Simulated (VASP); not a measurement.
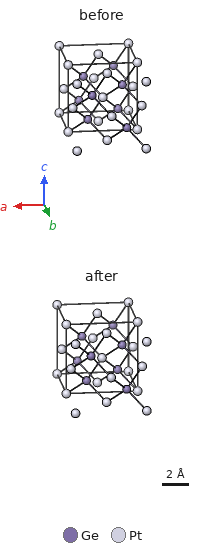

The structure of crystalline GePt (a generated structure, set up in F-43m) before (top) and after (bottom) a relaxation, at one scale.

The picture is a ball-and-stick view of the conventional cell (4 times the calculation's cell), repeated 1 × 2 × 1 with one cell outlined, seen from a free direction. Lengths and directions refer to the drawn axes.

The run lets cell and atoms move.

These are results of Kohn-Sham DFT of a periodic cell, PBE, VASP PAW PBE potentials, recommended (VASP), not measurements.

Input
```
SYSTEM = GePt
PREC = Normal
ENCUT = 520
EDIFF = 1E-4
ISMEAR = 0
SIGMA = 0.15
LREAL = .False.
LASPH = .True.
NELM = 60
ALGO = Fast
ISIF = 3
LWAVE = .False.
LCHARG = .False.
GGA = PE
IBRION = 2
NSW = 24
EDIFFG = -0.08
KPAR = 2
```

Run as
```bash
cat potpaw_PBE.64/Ge_d/POTCAR potpaw_PBE.64/Pt/POTCAR > POTCAR
mpirun -np 2 vasp_std > vasp.out
```

What changed between the two?

Answer. No atom moves by more than 0.005 Å relative to the cell. Cell: a = b = c 5.465 → 5.637 Å (+3.2 %). Volume +9.8 %. Near-neighbour distances that change, for instance: Ge–Pt 2.366 → 2.441 Å. The space group stays F-43m (No. 216). After 2 geometry steps the energy has fallen by 57.9 meV per atom. All forces vanish by symmetry, so only the cell relaxes. Pressure: 10.03 GPa at the start and −0.50 GPa at the end. It ran on 2 threads of Intel(R) Xeon(R) Platinum 8488C (Sapphire Rapids), on a shared host.

Time and hardware: the PBE cell relaxation behind this (2 atoms in its input) took 16 s of wall time on 2 MPI ranks of Intel Xeon Platinum 8488C (Sapphire Rapids). The machine was shared, so the time is rough.
